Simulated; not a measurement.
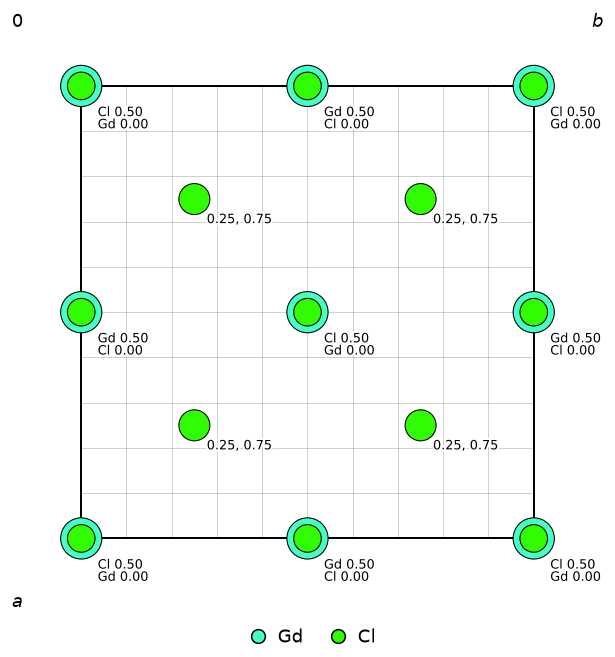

Plan of a unit cell projected along c (a down the page, b across); the numbers are heights as fractions of c, and atoms on the cell's edges are repeated. The grid marks tenths of a and b. Source: the input geometry of an electronic-structure calculation (not necessarily at equilibrium); the starting structure was generated, so it need not be a known form of this composition. Geometry calculated from the standardised cell; symmetry tolerance 0.002 Å.

a = 6.416 Å, b = 6.416 Å, c = 6.416 Å, α = 90.00°, β = 90.00°, γ = 90.00°.

Question: What does the cell contain?

Answer: 4 Gd, 12 Cl: GdCl3, Z = 4.

Question: Which space group?

Answer: Fm-3m (No. 225), face-centred cubic.

Question: Give the fractional coordinates of all atoms, to two places.

Answer:
| atom | x | y | z |
| --- | --- | --- | --- |
| Gd | 0.00 | 0.00 | 0.00 |
| Cl | 0.50 | 0.00 | 0.00 |
| Cl | 0.25 | 0.75 | 0.75 |
| Cl | 0.25 | 0.25 | 0.75 |
| Gd | 0.00 | 0.50 | 0.50 |
| Cl | 0.50 | 0.50 | 0.50 |
| Cl | 0.25 | 0.25 | 0.25 |
| Cl | 0.25 | 0.75 | 0.25 |
| Gd | 0.50 | 0.00 | 0.50 |
| Cl | 0.00 | 0.00 | 0.50 |
| Cl | 0.75 | 0.75 | 0.25 |
| Cl | 0.75 | 0.25 | 0.25 |
| Gd | 0.50 | 0.50 | 0.00 |
| Cl | 0.00 | 0.50 | 0.00 |
| Cl | 0.75 | 0.25 | 0.75 |
| Cl | 0.75 | 0.75 | 0.75 |

Cost: the PBEsol single point behind this (4 atoms in its input) took 6.2 s (wall time) on 4 threads (processor not recorded). The program was a development build.
